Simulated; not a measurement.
# Geometry relaxation, with input and output: AlAs (part 2 of 2)

The same run, continued: AlAs (4 atoms in the cell); DFT, PBE, PAW with the program's default frozen-core files, scalar-relativistic, no spin polarisation; cutoff 420 eV, 11×11×6 k-mesh, Fermi–Dirac smearing of 0.05 eV. The structure was built on a prototype by a generator; it need not be a known phase. Its volume is 0.78 times that of the source entry. It belongs to a series of runs on one base structure; here: NiAs relaxed under pressure, PAW files.

Geometry of the input (Å; fractional positions):
```
3.5128  0.0000  0.0000
-1.7564  3.0422  0.0000
0.0000  0.0000  5.4449
Al 0.0000  0.0000  0.0000
Al 0.0000  0.0000  0.5000
As 0.3333  0.6667  0.2500
As 0.6667  0.3333  0.7500
```

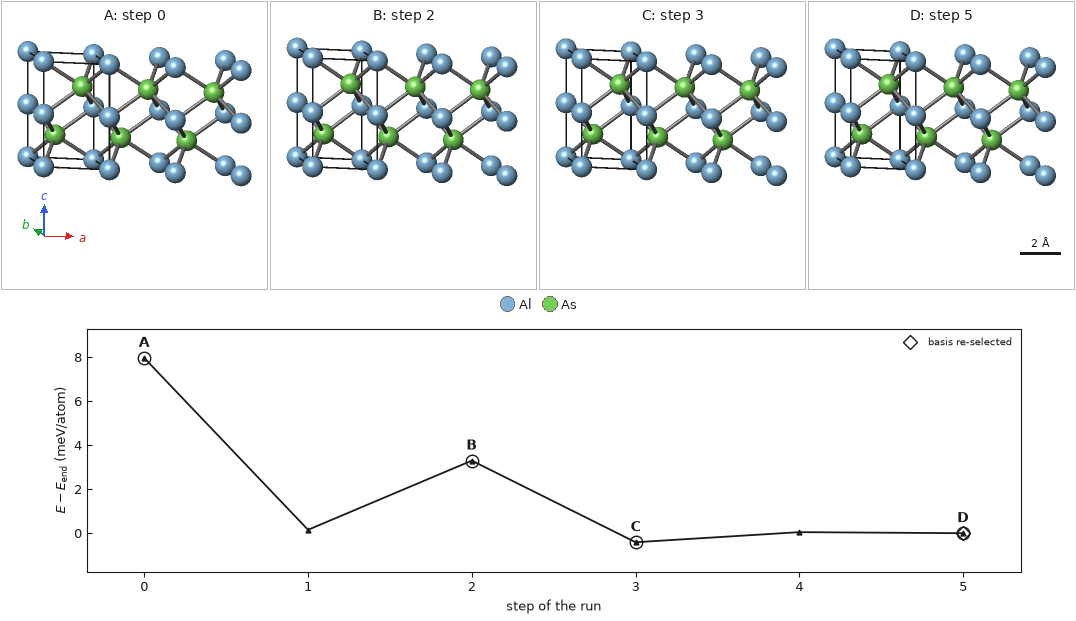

Fig. 1: Frames of the relaxation (ball-and-stick view of the cell of the calculation, repeated 3 × 1 × 1, seen slightly off an axis) above the curves, on which the letters mark them (the first geometry is step 0 here and step 1 in the log).

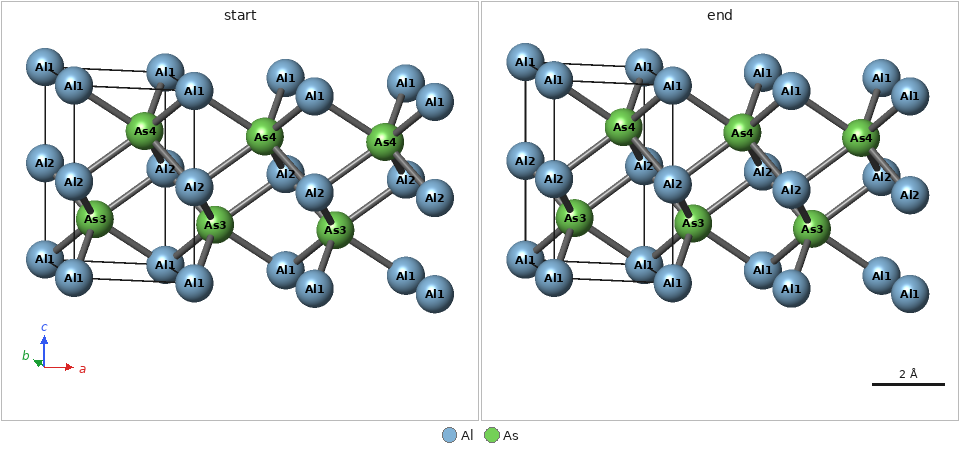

Fig. 2: Before (left) and after (right) the relaxation, at one scale (ball-and-stick view of the cell of the calculation, repeated 3 × 1 × 1, seen slightly off an axis). No atom moves by more than 0.005 Å relative to the cell. The volume changes by +0.1 %, with a = b 3.513 → 3.467 Å (−1.3 %), c 5.445 → 5.594 Å (+2.7 %). Among the angles that change: Al1–As3–Al2 67.7° → 69.9°. The space group stays P6_3/mmc (No. 194). After 4 geometry steps the energy has fallen by 7.9 meV per atom. All forces vanish by symmetry, so only the cell relaxes. Pressure: 34.40 GPa at the start and 34.01 GPa at the end. A last SCF at the same geometry on a re-selected plane-wave basis shifts the energy by next to nothing (0.0 meV per atom). (Atoms are counted from 1 in the order of the input.)

```
basis re-selected at this cell: Δ(F+E_penalty+E_count) = -1.943e-4 eV, ΔP = +0.005 GPa vs the last step (what re-selecting the basis moved, of the pressure what is left beyond the Pulay correction that the steps carried, after the strain that the cell walked since its last selection, with what the two solves' SCF thresholds leave and, on support functions, any second-order correction that the steps lacked; it is no measure of the basis error at this ecutwfc). This SCF's stress stands 2.30e-2 GPa from its target on what of the cell is left free (relax.cell.stress_tol is 3.00e-2 GPa) and its largest allowed force component is 2.66e-17 eV/Å (relax.f_tol is 5.00e-3 eV/Å): within both
SCF converged after 5 iterations
Free energy (F): -10786.883649 eV
Harris-Foulkes:  -10786.883649 eV  (|F-HF|=1.82e-12)
Internal energy: -10786.879925 eV  (E = F + TS)
E sigma→0 (E₀):  -10786.881787 eV
Entropy (-TS):   -0.003724 eV (-0.931 meV/atom)
Fermi energy:    12.988606 eV
--- Per-component energies (eV) ---
  E_band       = -333.073953
  E_kinetic    = 272.716846
  E_local      = -3356.534938  (includes V_loc(G=0)·N_el)
  E_nonlocal   = -1320.298693
  E_hartree    = 1921.339865
  E_xc         = -247.057495
  E_vxc        = -228.703204  (∫ρ·V_xc dr)
  E_paw        = -4605.377566  (= ΣΔE_a)
  E_vpaw       = 457.066317  (= ΣTr[D̂ρ^β])
  E_aug_tail   = 0.000012  (compensation charges beyond the density's cutoff)
  E_ewald      = -3451.667956
  E_smearing   = -0.003724  (= −TS)
  E_closure    = 0.000000  (closes the sum)
  Σ components = -10786.883649   (vs F -10786.883649, Δ=0.00e0)
--- Forces (eV/Å), atoms counted from 1 ---
  atom   1  Al     0.00000000     0.00000000     0.00000000
  atom   2  Al     0.00000000     0.00000000     0.00000000
  atom   3  As    -0.00000000     0.00000000     0.00000000
  atom   4  As     0.00000000    -0.00000000    -0.00000000
  max |Σ_I F_I| component: 4.63e-18 eV/Å
--- Stress (GPa, compression-positive) ---
       34.000876      -0.000000      -0.000000
       -0.000000      34.000876      -0.000000
       -0.000000      -0.000000      34.023005
  P = ⅓ Tr σ = 34.0083 GPa (340.083 kbar)
--- Band table (eV; the first three rows and the last of 64) ---
  k-point 0: bands = ["-22.1908", "-22.1908", "-22.1833", "-22.1833", "-22.1779", "-22.1761", "-22.1761", "-22.1760", "-22.1757", "-22.1757", "-2.2038", "0.9365", "4.3168", "12.3792", "12.3792", "12.8121", "12.8121", "13.7456", "16.2036", "16.2640", "18.3688", "18.7322"]
  k-point 1: bands = ["-22.1904", "-22.1904", "-22.1840", "-22.1840", "-22.1778", "-22.1761", "-22.1760", "-22.1760", "-22.1756", "-22.1756", "-2.0829", "0.4747", "5.0103", "12.4324", "12.4324", "12.5960", "12.8144", "12.8144", "16.2413", "16.2945", "18.1562", "18.1562"]
  k-point 2: bands = ["-22.1892", "-22.1892", "-22.1856", "-22.1856", "-22.1774", "-22.1764", "-22.1757", "-22.1757", "-22.1754", "-22.1754", "-1.7238", "-0.3661", "6.5408", "10.5323", "12.5666", "12.5666", "12.7962", "12.7962", "16.3239", "16.3559", "17.5157", "17.5157"]
  k-point 63: bands = ["-22.1910", "-22.1910", "-22.1896", "-22.1896", "-22.1729", "-22.1729", "-22.1700", "-22.1700", "-22.1696", "-22.1696", "1.7821", "1.7821", "5.4547", "5.4547", "6.7800", "6.7800", "12.2217", "12.2217", "15.3330", "15.3330", "16.3819", "16.3819"]
--- Relaxed structure (5 steps of the walk, 5 accepted, 1 SCFs on fresh bases) ---
  F+E_penalty+E_count = -10786.88364918 eV   max|allowed force component| = 2.660e-17 eV/Å   (the final SCF, on the basis selected at the relaxed cell)
  cell:  # Å, volume = 58.2282 Å³
    - [3.4668330989674296, -5.455941822059985e-36, 0.0]
    - [-1.7334165494837148, 3.0023655343865254, 0.0]
    - [0.0, 0.0, 5.594190021089816]
  atoms:
    - { symbol: Al, position: [-4.826688787073929e-34, 1.6065856182904868e-34, -1.0391498724067008e-36] }
    - { symbol: Al, position: [-4.941808270909117e-34, 1.5505323488991305e-34, 0.5] }
    - { symbol: As, position: [0.3333333333333332, 0.6666666666666665, 0.25] }
    - { symbol: As, position: [0.6666666666666666, 0.3333333333333332, 0.7499999999999999] }
```

**Trajectory as extended XYZ (Å, eV, eV/Å), 6 frames, from step=1 to step=6**
```
4
Lattice="3.5128 0.0000 0.0000 -1.7564 3.0422 0.0000 0.0000 0.0000 5.4449" Properties=species:S:1:pos:R:3:forces:R:3 step=1 energy=-10786.85179 pressure_GPa=34.40
Al    0.0000    0.0000    0.0000    0.0000   0.0000   0.0000
Al    0.0000    0.0000    2.7224    0.0000   0.0000   0.0000
As    0.0000    2.0281    1.3612    0.0000   0.0000   0.0000
As    1.7564    1.0141    4.0837    0.0000   0.0000   0.0000
4
Lattice="3.4801 0.0000 0.0000 -1.7401 3.0139 0.0000 0.0000 0.0000 5.5524" Properties=species:S:1:pos:R:3:forces:R:3 step=2 energy=-10786.88303 pressure_GPa=34.05
Al    0.0000    0.0000    0.0000    0.0000   0.0000   0.0000
Al    0.0000    0.0000    2.7762    0.0000   0.0000   0.0000
As    0.0000    2.0093    1.3881    0.0000   0.0000   0.0000
As    1.7401    1.0046    4.1643    0.0000   0.0000   0.0000
4
Lattice="3.4546 0.0000 0.0000 -1.7273 2.9918 0.0000 0.0000 0.0000 5.6288" Properties=species:S:1:pos:R:3:forces:R:3 step=3 energy=-10786.87045 pressure_GPa=34.12
Al    0.0000    0.0000    0.0000    0.0000   0.0000   0.0000
Al    0.0000    0.0000    2.8144    0.0000   0.0000   0.0000
As    0.0000    1.9945    1.4072    0.0000   0.0000   0.0000
As    1.7273    0.9973    4.2216    0.0000   0.0000   0.0000
4
Lattice="3.4679 0.0000 0.0000 -1.7339 3.0033 0.0000 0.0000 0.0000 5.5917" Properties=species:S:1:pos:R:3:forces:R:3 step=4 energy=-10786.88529 pressure_GPa=33.98
Al    0.0000    0.0000    0.0000    0.0000   0.0000   0.0000
Al    0.0000    0.0000    2.7958    0.0000   0.0000   0.0000
As    0.0000    2.0022    1.3979    0.0000   0.0000   0.0000
As    1.7339    1.0011    4.1938    0.0000   0.0000   0.0000
4
Lattice="3.4668 0.0000 0.0000 -1.7334 3.0024 0.0000 0.0000 0.0000 5.5942" Properties=species:S:1:pos:R:3:forces:R:3 step=5 energy=-10786.88345 pressure_GPa=34.00
Al    0.0000    0.0000    0.0000    0.0000   0.0000   0.0000
Al    0.0000    0.0000    2.7971    0.0000   0.0000   0.0000
As    0.0000    2.0016    1.3985    0.0000   0.0000   0.0000
As    1.7334    1.0008    4.1956    0.0000   0.0000   0.0000
4
Lattice="3.4668 0.0000 0.0000 -1.7334 3.0024 0.0000 0.0000 0.0000 5.5942" Properties=species:S:1:pos:R:3:forces:R:3 step=6 energy=-10786.88365 pressure_GPa=34.01
Al    0.0000    0.0000    0.0000    0.0000   0.0000   0.0000
Al    0.0000    0.0000    2.7971    0.0000   0.0000   0.0000
As    0.0000    2.0016    1.3985    0.0000   0.0000   0.0000
As    1.7334    1.0008    4.1956    0.0000   0.0000   0.0000
```

**Key numbers**

| quantity | value |
| --- | --- |
| outcome | converged |
| space group (tolerance 0.01 Å) | P6₃/mmc (194) |
| electrons treated | 36 |
| free energy | −10786.8836 eV |
| Fermi energy | 12.989 eV |
| pressure | 34.01 GPa |
| final volume | 58.23 Å³ |
| largest force (length of the vector) at the end | under 0.001 eV/Å |
| final cell | a = 3.467 Å, b = 3.467 Å, c = 5.594 Å, α = 90.00°, β = 90.00°, γ = 120.00° |
| hardware | 1 thread of Intel Xeon (Sapphire Rapids), 64 GiB of memory available, shared host |
| wall time | 18 s |
| peak memory | 0.42 GiB |

The cell was relaxed to the target pressure of the input; what is minimised is then the enthalpy E + pV.
